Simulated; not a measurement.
Run report: Bi$_{8}$Te$_{7}$, density-of-states calculation (part 2 of 2)

Bi$_{8}$Te$_{7}$ (15 atoms in the cell); DFT PBE, scalar-relativistic, plane waves, PAW, no spin polarisation; cutoff 420 eV, 4×5×5 k-mesh, Gaussian smearing of 0.1 eV. The structure was built on a prototype by a generator; it need not be a known phase. It belongs to a series of runs on one base structure; here: 1 of 8 Te atoms taken out at random, relaxed in part.

Geometry of the input (Å; fractional positions):
```
0.9477  6.4346  -6.4299
-5.9837  -0.3710  -5.8914
-6.0957  5.9997  0.4777
Bi 0.4749  0.0028  0.4929
Bi 0.9999  0.0173  0.4878
Bi 0.4922  0.5349  0.5225
Bi 0.1552  0.3413  0.3421
Bi 0.5125  0.0087  0.0036
Bi 0.9964  0.0340  0.0229
Bi 0.4802  0.4916  0.0094
Bi 0.0001  0.4757  0.0219
Te 0.7639  0.7579  0.2455
Te 0.2654  0.7542  0.2532
Te 0.6926  0.2772  0.2828
Te 0.6933  0.7697  0.7757
Te 0.1949  0.7759  0.7810
Te 0.7614  0.2509  0.7571
Te 0.2675  0.2546  0.7472
```

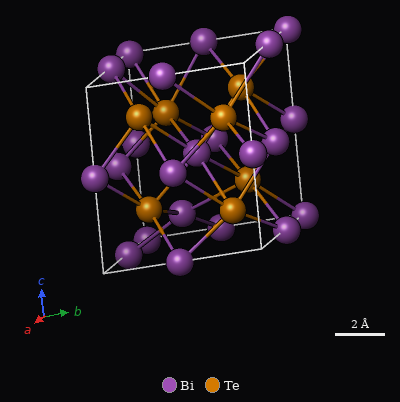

The input geometry (ball-and-stick view of the cell of the calculation, set on other vectors, seen slightly off an axis).

**What the program printed, continued**
```
--- Stress (GPa, compression-positive) ---
       -0.600385      -0.091249       0.137543
       -0.091249       0.094616       0.003309
        0.137543       0.003309       0.199594
  P = ⅓ Tr σ = -0.1021 GPa (-1.021 kbar)
--- Band table (eV; the first three rows and the last of 51) ---
  k-point 0: bands = ["-27.9773", "-27.9759", "-27.9628", "-27.9442", "-27.9431", "-27.9386", "-27.9382", "-27.9120", "-27.9065", "-27.8979", "-27.7794", "-27.7705", "-27.7580", "-27.7526", "-27.7517", "-27.7445", "-27.7438", "-27.7342", "-27.7322", "-27.7320", "-27.7301", "-27.7147", "-27.7122", "-27.7082", "-27.7058", "-27.6971", "-27.6893", "-27.6858", "-27.6821", "-27.6796", "-27.6788", "-27.6716", "-27.6681", "-27.6539", "-27.6487", "-14.2459", "-14.2439", "-14.2387", "-14.2354", "-14.2341", "-14.0890", "-14.0750", "-14.0692", "-14.0672", "-14.0651", "-14.0627", "-14.0580", "-14.0570", "-14.0531", "-14.0517", "-14.0506", "-14.0489", "-14.0477", "-14.0463", "-14.0430", "-14.0397", "-14.0385", "-14.0350", "-14.0327", "-14.0233", "-13.9260", "-13.9199", "-13.9141", "-13.9062", "-13.8846", "-13.8789", "-13.8634", "-13.8581", "-13.8546", "-13.8391", "-13.4341", "-13.4194", "-13.4118", "-13.4080", "-13.3952", "-4.1250", "-2.6996", "-2.4828", "-2.2866", "-2.2424", "-2.1548", "-1.9878", "-1.9445", "-1.9028", "-1.8101", "-1.4063", "-1.0972", "-0.6561", "-0.2622", "0.5553", "3.8883", "3.9587", "4.0943", "5.0025", "5.2378", "5.6643", "5.7730", "6.1616", "6.3370", "6.4843", "6.6584", "6.8326", "6.9585", "7.1166", "7.2175", "7.2748", "7.4596", "7.5733", "7.5985", "7.6514", "7.7035", "7.9199", "8.0869", "8.2246", "8.4430", "8.6619", "8.8362", "8.9496", "9.3156", "9.4598", "9.5460", "9.6976", "10.4138", "10.5473"]
  k-point 1: bands = ["-27.9773", "-27.9759", "-27.9628", "-27.9442", "-27.9431", "-27.9386", "-27.9382", "-27.9120", "-27.9065", "-27.8979", "-27.7794", "-27.7705", "-27.7580", "-27.7526", "-27.7517", "-27.7445", "-27.7438", "-27.7342", "-27.7322", "-27.7320", "-27.7301", "-27.7147", "-27.7122", "-27.7082", "-27.7058", "-27.6971", "-27.6893", "-27.6858", "-27.6821", "-27.6796", "-27.6788", "-27.6716", "-27.6681", "-27.6539", "-27.6487", "-14.2458", "-14.2439", "-14.2387", "-14.2354", "-14.2340", "-14.0886", "-14.0747", "-14.0694", "-14.0667", "-14.0648", "-14.0627", "-14.0579", "-14.0570", "-14.0530", "-14.0518", "-14.0507", "-14.0489", "-14.0478", "-14.0466", "-14.0437", "-14.0396", "-14.0386", "-14.0350", "-14.0328", "-14.0235", "-13.9258", "-13.9201", "-13.9140", "-13.9063", "-13.8846", "-13.8787", "-13.8636", "-13.8580", "-13.8546", "-13.8391", "-13.4341", "-13.4194", "-13.4118", "-13.4080", "-13.3951", "-4.0392", "-2.8399", "-2.6753", "-2.3797", "-2.2909", "-2.1993", "-2.0985", "-1.9156", "-1.7264", "-1.3887", "-1.3108", "-1.0335", "-0.7350", "-0.3363", "0.4502", "4.0490", "4.1313", "4.2500", "5.0872", "5.4279", "5.6997", "5.8318", "5.9893", "6.1552", "6.2893", "6.3904", "6.4451", "6.7114", "6.7446", "6.8943", "6.9999", "7.3402", "7.4160", "7.5277", "7.6313", "7.7132", "7.8452", "8.1265", "8.2387", "8.7203", "8.9054", "9.1349", "9.3968", "9.7063", "9.8933", "9.9992", "10.2221", "10.4106", "10.6379"]
  k-point 2: bands = ["-27.9773", "-27.9759", "-27.9628", "-27.9442", "-27.9431", "-27.9386", "-27.9382", "-27.9120", "-27.9065", "-27.8979", "-27.7794", "-27.7705", "-27.7580", "-27.7526", "-27.7517", "-27.7445", "-27.7438", "-27.7342", "-27.7322", "-27.7320", "-27.7301", "-27.7147", "-27.7122", "-27.7082", "-27.7058", "-27.6971", "-27.6893", "-27.6858", "-27.6821", "-27.6796", "-27.6788", "-27.6716", "-27.6681", "-27.6539", "-27.6487", "-14.2458", "-14.2438", "-14.2386", "-14.2353", "-14.2340", "-14.0878", "-14.0740", "-14.0699", "-14.0661", "-14.0638", "-14.0628", "-14.0578", "-14.0568", "-14.0531", "-14.0521", "-14.0509", "-14.0490", "-14.0476", "-14.0472", "-14.0448", "-14.0395", "-14.0388", "-14.0349", "-14.0329", "-14.0237", "-13.9253", "-13.9206", "-13.9140", "-13.9067", "-13.8846", "-13.8783", "-13.8641", "-13.8579", "-13.8547", "-13.8393", "-13.4341", "-13.4195", "-13.4118", "-13.4080", "-13.3951", "-3.7926", "-3.3431", "-2.6789", "-2.4377", "-2.3762", "-2.2223", "-2.0956", "-1.8902", "-1.5136", "-1.2436", "-1.0919", "-0.9692", "-0.6372", "-0.3914", "0.1370", "4.4757", "4.6270", "4.7608", "5.1884", "5.2932", "5.4363", "5.5830", "5.7628", "5.8717", "5.9790", "6.1182", "6.2319", "6.4560", "6.5133", "6.6769", "6.7949", "6.9459", "7.0621", "7.1672", "7.3084", "7.6660", "7.9182", "8.2449", "8.7186", "9.1749", "9.3841", "9.7736", "9.9653", "10.0714", "10.2345", "10.4279", "10.6428", "10.7469", "10.8577"]
  k-point 50: bands = ["-27.9773", "-27.9759", "-27.9628", "-27.9442", "-27.9431", "-27.9386", "-27.9382", "-27.9120", "-27.9065", "-27.8979", "-27.7794", "-27.7705", "-27.7580", "-27.7526", "-27.7517", "-27.7445", "-27.7438", "-27.7342", "-27.7322", "-27.7320", "-27.7301", "-27.7147", "-27.7122", "-27.7082", "-27.7058", "-27.6971", "-27.6893", "-27.6858", "-27.6821", "-27.6796", "-27.6788", "-27.6716", "-27.6682", "-27.6539", "-27.6487", "-14.2456", "-14.2436", "-14.2385", "-14.2351", "-14.2340", "-14.0883", "-14.0740", "-14.0678", "-14.0666", "-14.0645", "-14.0612", "-14.0584", "-14.0572", "-14.0530", "-14.0520", "-14.0509", "-14.0487", "-14.0476", "-14.0468", "-14.0438", "-14.0396", "-14.0387", "-14.0348", "-14.0332", "-14.0262", "-13.9256", "-13.9205", "-13.9145", "-13.9065", "-13.8847", "-13.8784", "-13.8641", "-13.8580", "-13.8549", "-13.8393", "-13.4341", "-13.4195", "-13.4118", "-13.4080", "-13.3951", "-3.4637", "-3.3036", "-3.1467", "-2.8112", "-2.4948", "-2.1144", "-1.9712", "-1.6357", "-1.5054", "-1.3355", "-1.2116", "-0.6833", "-0.4653", "-0.2747", "0.0462", "4.4258", "4.6927", "4.7679", "5.0230", "5.1107", "5.2500", "5.3485", "5.5701", "5.8539", "5.9905", "6.3114", "6.3329", "6.5110", "6.6424", "6.8003", "6.8926", "7.1132", "7.3414", "7.3687", "7.4383", "7.5866", "7.9869", "8.0990", "8.3070", "8.7431", "9.1431", "9.1841", "9.6891", "9.9006", "10.0549", "10.1589", "10.3197", "10.6175", "10.7003"]
--- Löwdin populations: 15 sites ---
  site symbol       q [e]
     0     Bi     14.8026
     1     Bi     14.8458
     2     Bi     14.7936
     3     Bi     15.0527
     4     Bi     14.6572
     5     Bi     14.7977
     6     Bi     14.7992
     7     Bi     14.8458
     8     Te     16.1594
     9     Te     16.1534
    10     Te     16.0691
    11     Te     16.1057
    12     Te     16.0815
    13     Te     16.1498
    14     Te     16.1573
  spilling = 0.002282 (of n_electrons = 232.000000)
```

**Key numbers**

```json
{"quantity": "outcome", "value": "converged"}
{"quantity": "space group (tolerance 0.01 Å)", "value": "P1 (1)"}
{"quantity": "electrons treated", "value": "232"}
{"quantity": "free energy", "value": "−148033.3433 eV"}
{"quantity": "Fermi energy", "value": "9.193 eV"}
{"quantity": "gap on the k-point mesh", "value": "none (metallic)"}
{"quantity": "pressure", "value": "−0.10 GPa"}
{"quantity": "largest force (length of the vector)", "value": "0.125 eV/Å"}
{"quantity": "hardware", "value": "4 threads of Arm Neoverse V1, 24 GiB of memory available, shared host"}
{"quantity": "wall time", "value": "3.4 min (CPU time 14 min)"}
{"quantity": "peak memory", "value": "3 GiB"}
```

**Notes**

Spin–orbit coupling is left out, which matters for Bi.
